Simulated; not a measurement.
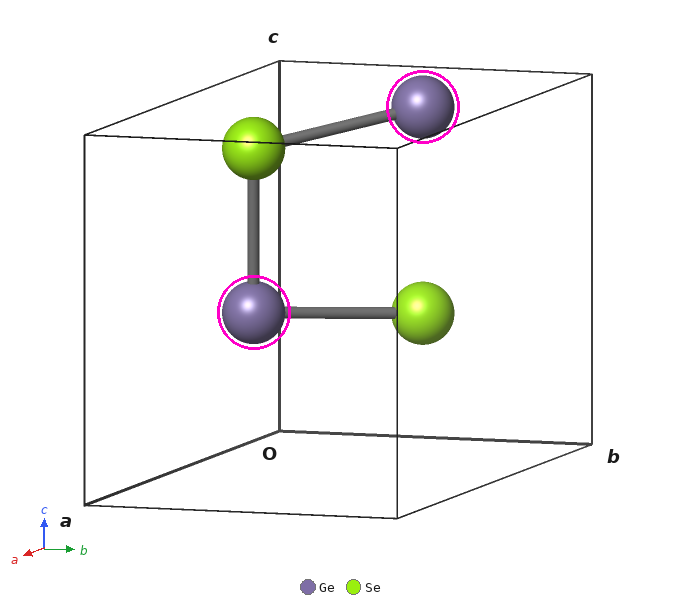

Crystal: GeSe, the end point of a relaxation with the program, DFT, PAW plane waves, pbe; the starting structure was generated, so it need not be a known form of this composition. One unit cell; the ringed atoms, with their copies on corners, edges and faces, form one crystallographic orbit. Geometry calculated from the standardised cell; symmetry tolerance 0.002 Å.

a = 4.786 Å, b = 4.786 Å, c = 5.880 Å, α = 90.00°, β = 90.00°, γ = 120.00°; space group No. 186, P6₃mc.

Which Wyckoff position do the ringed atoms fill?

Answer. Ge on 2b, site symmetry 3m.: 12 operations a cell over 6 that keep the site give 2 atoms, with 1 free parameter.

One of them lies at (2/3, 1/3, 0.466). List the coordinates of all.

Answer. (2/3, 1/3, 0.466); (1/3, 2/3, 0.966).

The run behind this (4 atoms in its input) needed 93 s on 2 threads (processor not recorded). Launch command: `dft run input.yaml --threads 2 --pin off --max-ram 3584MiB --backend cpu --events-out ev --progress --plain --runs-dir out`. The program was a development build.
